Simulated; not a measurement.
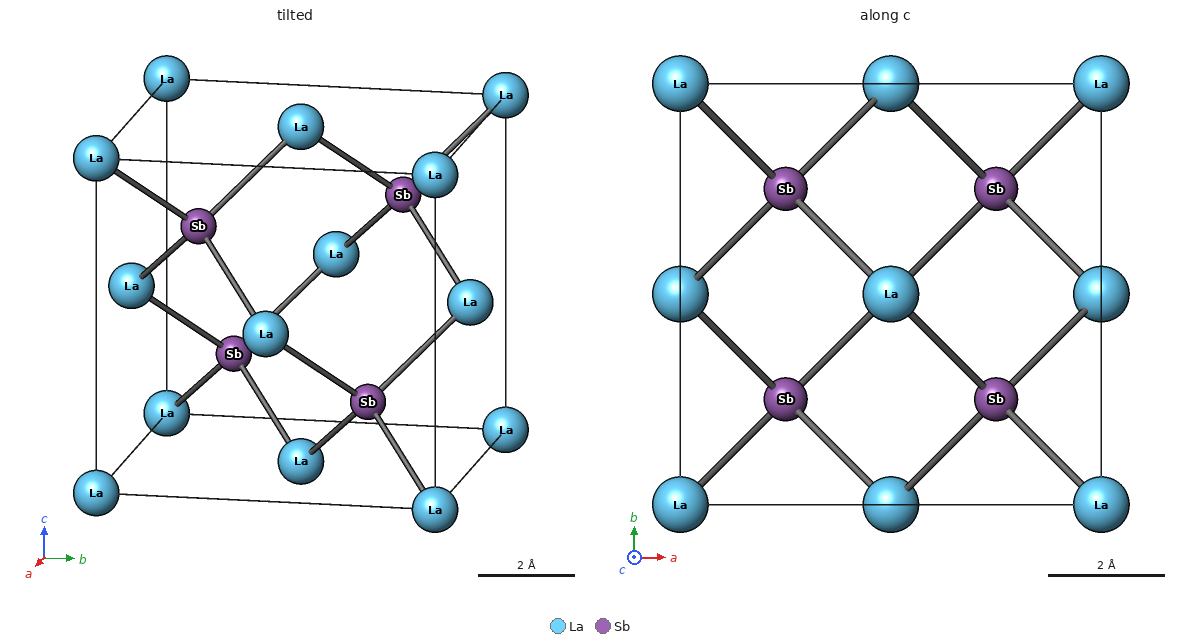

This ball-and-stick model is shown slightly off an axis and along the c axis. One drawn cell (a repeat of the simulation cell) is framed, with atoms on its boundary repeated.

LaSb, a = 7.274 Å, b = 7.274 Å, c = 7.238 Å, α = 90.00°, β = 90.00°, γ = 90.00°. Strictly the space group is I-4m2 (No. 119, within 0.01 Å). It is a distorted form of a face-centred cubic structure, space group F-43m (No. 216) within 0.25 Å: zinc blende (sphalerite type). Its origin is a structure type filled with these elements by a generator (whether the compound takes this form wasn't checked). The cell was then strained or its atoms displaced on purpose. The program was used for an electronic-structure calculation on it.

This one geometry was computed with an electronic-structure code (DFT, plane waves, PAW) at three levels of theory: HSE06, r2SCAN and PBE. It was relaxed with r2SCAN and then strained.

### How does the band gap change with the level of theory?

PBE: a gap of 1.29 eV, direct; r2SCAN: a gap of 1.52 eV, direct; HSE06: a gap of 1.82 eV, direct.

### Collect the results in a table.

| level | cutoff (eV) | k-mesh of the run's cell | gap (eV) | pressure (GPa) |
| --- | --- | --- | --- | --- |
| HSE06 | 420 | 4×4×4 | 1.82 | 0.1 |
| r2SCAN | 500 | 6×6×6 | 1.52 | 0.2 |
| PBE | 420 | 6×6×6 | 1.29 | 0.3 |

Gaps are taken on the k-mesh, the band path or extra points of each run.

Wall times with 2 atoms in the input: PBE single point, 1.9 s; r2SCAN single point, 4.1 s; HSE06 single point, 41 s. They ran on 4 threads of Intel Xeon Platinum 8259CL (Skylake/Cascade Lake). Launch command: `dft run input.yaml --threads 4 --pin off --max-ram 3686MiB --backend cpu --events-out ev --progress --plain --runs-dir out`. Each time covers all that its run computed. The hosts were shared, so the times are rough. The program was a development build.
